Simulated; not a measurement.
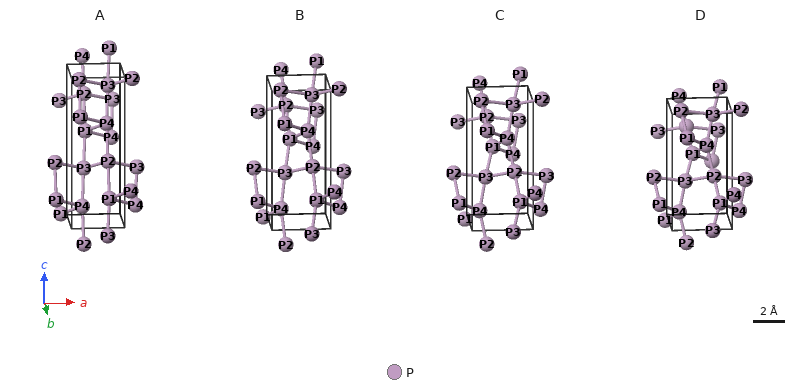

4 geometries from one relaxation of crystalline P (a generated structure, set up in I4_122) (coarse preliminary run), in shuffled order. The picture is a ball-and-stick view of the conventional cell (2 times the calculation's cell), seen from a free direction. Lengths and directions refer to the drawn axes.

Method: DFT PBE, scalar-relativistic, plane waves, PAW. Set-up: plane-wave cutoff 420 eV; k-point mesh 6 × 6 × 6; occupations gaussian; smearing width 0.1 eV; no spin polarisation; cell and atoms relaxed; force threshold 0.04 eV/Å; at most 70 steps.

### Order the frames from highest to lowest energy.

D, C, B, A. They are steps 0, 2, 4, 14, at +764 meV per atom, +356 meV per atom, +184 meV per atom relative to the last. The largest moves relative to the cell, 0.30 Å, are those of P1, P2, P3 and P4. P3 goes along +b. The drawn cell changes as follows: a = b 3.910 → 3.457 Å (−11.6 %), c 7.799 → 10.102 Å (+29.5 %); the volume changes by +1.2 %. Among the contacts that change: P1–P4 3.436 → 2.573 Å, P1–P2 2.902 → 3.428 Å, P1–P2 (another image) 2.045 → 2.529 Å, P1–P4 (another image) 2.235 → 2.322 Å. Bond angles that change, for instance: P3–P2–P3 122.0° → 96.2°, P1–P2–P4 155.4° → 176.0°, P1–P2–P3 106.8° → 92.8°. The space group stays I4_122 (No. 98). Over 10 accepted moves (14 points after the start) the energy falls by 764 meV per atom. Largest force component: 0.1 eV/Å at the start, 0.011 eV/Å at the end. Pressure: 30.09 GPa at the start and −0.03 GPa at the end. The line search rejected the trial steps at points 7, 11 of the run, counted from 0. At 2 points the geometry stayed and the basis and grid were re-selected for the new cell (energy shift of 16.6 meV per atom at most each time). Cost: 45 s on 1 thread of Arm Neoverse V2, on a shared host, peak memory 0.36 GiB.
